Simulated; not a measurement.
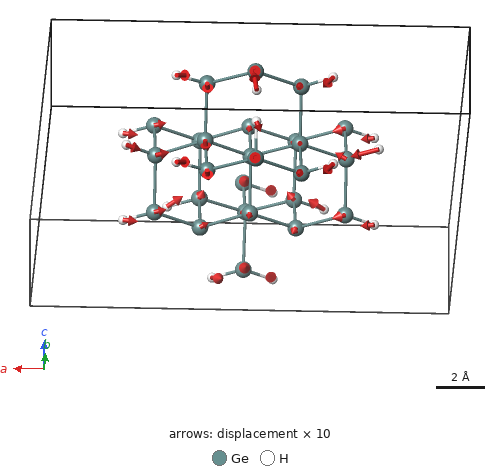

This is a relaxation of a wire of composition Ge$_{17}$H$_{12}$. The starting structure is drawn; red arrows show the displacements, 10 times their true length.

The picture is a ball-and-stick view of the cell of the calculation, with the vacuum cut short, seen from a free direction.

Computed with DFT, PBEsol, PAW, plane waves.

The input:
```yaml
crystal:
  lattice:
    - [16.263456, -16.263456, 0.000000]
    - [0.000000, 0.000000, 23.000000]
    - [-2.837796, -2.837796, 0.000000]
  atoms:
    - { symbol: Ge, position: [0.325070, 0.500034, 0.005471] }
    - { symbol: Ge, position: [0.674537, 0.500474, 0.998169] }
    - { symbol: Ge, position: [0.499501, 0.315501, 0.507631] }
    - { symbol: Ge, position: [0.500491, 0.561141, 0.505290] }
    - { symbol: Ge, position: [0.500571, 0.253295, 0.005490] }
    - { symbol: Ge, position: [0.499624, 0.500144, 0.006728] }
    - { symbol: Ge, position: [0.499652, 0.747061, 0.993780] }
    - { symbol: Ge, position: [0.325506, 0.560401, 0.492450] }
    - { symbol: Ge, position: [0.674950, 0.560980, 0.496022] }
    - { symbol: Ge, position: [0.586274, 0.376581, 0.495264] }
    - { symbol: Ge, position: [0.586978, 0.625258, 0.509514] }
    - { symbol: Ge, position: [0.588134, 0.438545, 0.995251] }
    - { symbol: Ge, position: [0.586102, 0.686469, 0.004880] }
    - { symbol: Ge, position: [0.413338, 0.376782, 0.494125] }
    - { symbol: Ge, position: [0.413112, 0.623160, 0.495265] }
    - { symbol: Ge, position: [0.412536, 0.438389, 0.007804] }
    - { symbol: Ge, position: [0.413221, 0.684402, 0.993308] }
    - { symbol: H, position: [0.270056, 0.462602, 0.997879] }
    - { symbol: H, position: [0.730081, 0.461498, 0.003613] }
    - { symbol: H, position: [0.445087, 0.214087, 0.001686] }
    - { symbol: H, position: [0.555845, 0.212762, 0.011884] }
    - { symbol: H, position: [0.499649, 0.786888, 0.675041] }
    - { symbol: H, position: [0.500195, 0.784807, 0.319551] }
    - { symbol: H, position: [0.267629, 0.602150, 0.502809] }
    - { symbol: H, position: [0.729987, 0.601389, 0.503310] }
    - { symbol: H, position: [0.643925, 0.338345, 0.491382] }
    - { symbol: H, position: [0.643814, 0.724948, 0.992030] }
    - { symbol: H, position: [0.356432, 0.336466, 0.496162] }
    - { symbol: H, position: [0.356654, 0.724638, 0.002579] }
kpoints:
  mp_grid: { grid: [1, 1, 8] }
hamiltonian:
  xc: pbesol
scf:
  occupations: { method: fermi_dirac, width: 0.01 }
relax:
  f_tol: 0.03
  max_steps: 80
  escape_saddle: false
  adjacent_minimum: "off"
output:
  forces: true
  eigenvalues: true
  populations: true
```

Launched with:
```bash
dft run in.yaml --threads 8 --pin off --max-ram 118750MiB --runs-dir r --events-out ev --progress --plain --backend cuda --devices 0, --max-vram 170GiB
```

Atoms of which element are displaced furthest, and by how much?

Answer. Hydrogen: up to 0.13 Å, against 0.08 Å for germanium.

Describe the change and its energy.

Answer. H24 moves most relative to the structure's centre: 0.13 Å. By element the largest moves are H 0.13 Å, Ge 0.08 Å. The lattice vectors keep their values. Near-neighbour distances that change, for instance: Ge8–H24 1.642 → 1.552 Å, Ge9–Ge11 2.507 → 2.432 Å, Ge14–Ge16 2.502 → 2.442 Å, Ge1–Ge8 2.483 → 2.434 Å. Bond angles that change, for instance: H22–Ge7–H23 110.8° → 105.4°, Ge13–Ge7–H23 107.2° → 110.6°, Ge3–Ge5–Ge3 109.0° → 111.3°. Over 2 accepted moves (3 points after the start) the energy falls by 0.274 eV per cell of the calculation. The largest force component goes from 0.81 to 0.02 eV/Å. 1 step only repeated the SCF at the same geometry. Cost: 3.6 s on 1 × NVIDIA GB200 with 8 threads of Arm Neoverse-V2, peak memory 2.2 GiB.
